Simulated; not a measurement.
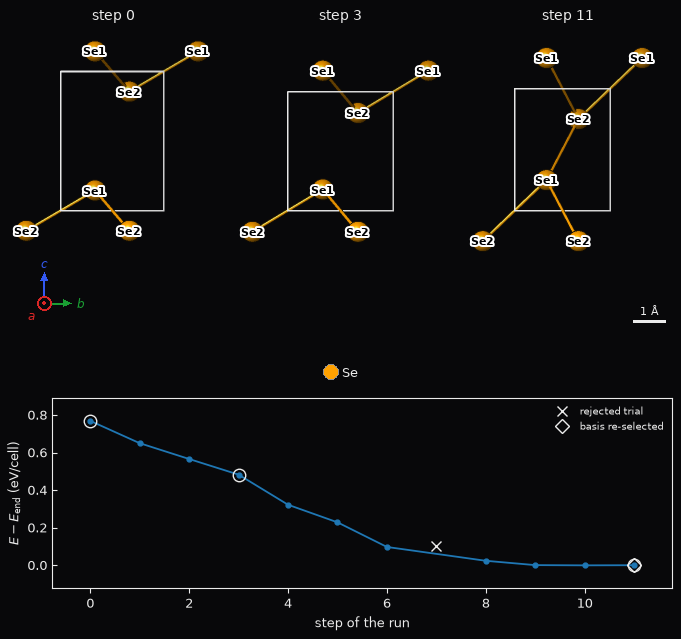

Frames of a relaxation of a crystal of Se (a generated structure, set up in P-3m1) (coarse preliminary run), marked on the history of the run. Style: ball-and-stick. Shown: the cell of the calculation, along the a axis.

Level of theory: DFT PBE+D3(BJ), scalar-relativistic, plane waves, PAW. Set-up: plane-wave cutoff 420 eV; k-point mesh 6 × 6 × 4; occupations gaussian; smearing width 0.1 eV; no spin polarisation; cell and atoms relaxed; force threshold 0.04 eV/Å; at most 70 steps.

**Describe the path.**

The largest moves relative to the cell, 0.41 Å, are those of Se1 and Se2. Se1 goes along +c. Cell: a = b 3.791 → 3.520 Å (−7.2 %), c 4.434 → 3.891 Å (−12.2 %). Volume −24.4 %. Some distances before and after: Se1–Se2 3.836 → 2.813 Å, Se1–Se2 (another image) 2.538 → 2.813 Å. New near contacts form: Se1–Se2 (3.84 → 2.81 Å). Among the angles between lasting bonds that change: Se2–Se1–Se2 96.7° → 77.4°. The space group (tolerance 0.01 Å) goes from P-3m1 (No. 164) to P6_3/mmc (No. 194). After 9 accepted moves (11 points after the start) the energy has fallen by 0.768 eV per cell of the calculation. Largest force component: 0.54 eV/Å at the start, 0.00015 eV/Å at the end. The pressure goes from 1.75 to 0.05 GPa. The line search rejected the trial step at point 7 of the run, counted from 0. At 1 point the geometry stayed and the basis and grid were re-selected for the new cell (energy shift of 0.8 meV per cell of the calculation at most each time). The run took 41 s on 1 thread of Intel(R) Xeon(R) Processor @ 2.50GHz (Skylake/Cascade Lake), with other jobs on the host, peak memory 0.35 GiB. Energy changes below include the shifts from bases selected anew. From step 0 to 3: Se atoms move most (0.13 Å), volume −10.5 %, energy −0.286 eV per cell of the calculation. From step 3 to 11: Se atoms move most (0.28 Å), volume −15.5 %, energy −0.482 eV per cell of the calculation.
